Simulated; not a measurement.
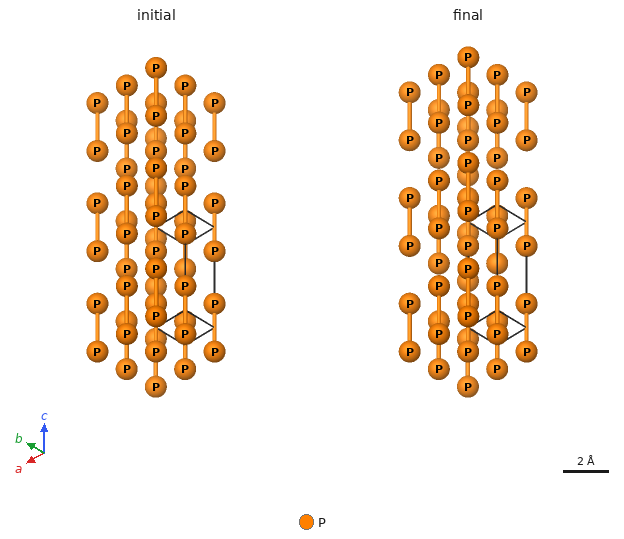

The structure of solid P (a generated structure, set up in P6/mmm) (coarse preliminary run) before (left) and after (right) a relaxation, at one scale.

The picture is a ball-and-stick view of the cell of the calculation, repeated 2 × 2 × 2 with one cell outlined, seen from a free direction.

Method: DFT PBE, scalar-relativistic, plane waves, PAW. Set-up: plane-wave cutoff 420 eV; k-point mesh 9 × 9 × 4; occupations gaussian; smearing width 0.1 eV; no spin polarisation; cell and atoms relaxed; force threshold 0.04 eV/Å; at most 70 steps.

Question: Summarise the run.

Answer: The largest moves relative to the cell, 0.062 Å, are those of P atoms. The volume changes by +4.9 %, with a = b 2.652 → 2.646 Å (−0.2 %), c 4.844 → 5.101 Å (+5.3 %). The space group stays P6/mmm (No. 191). Over 5 accepted moves (9 points after the start) the energy falls by 20.8 meV per cell of the calculation. The largest force component goes from 0.097 to 0.0005 eV/Å. The pressure goes from 1.86 to −0.08 GPa. The line search rejected the trial steps at points 5, 7 of the run, counted from 0. The SCF was repeated twice at an unchanged geometry on a basis and grid sized afresh for the cell, which shifted the energy by 0.6 meV per cell of the calculation at most.

Time and hardware: the PBE cell relaxation behind this (2 atoms in its input) took 6.7 s of wall time on one thread of Arm Neoverse V2, with a peak memory of 0.27 GiB. Launch command: `dft run input.yaml --threads 1 --pin off --max-ram 2048MiB --backend cpu --events-out ev --progress --plain --runs-dir out`. The host was shared with other jobs. The program was a development build.
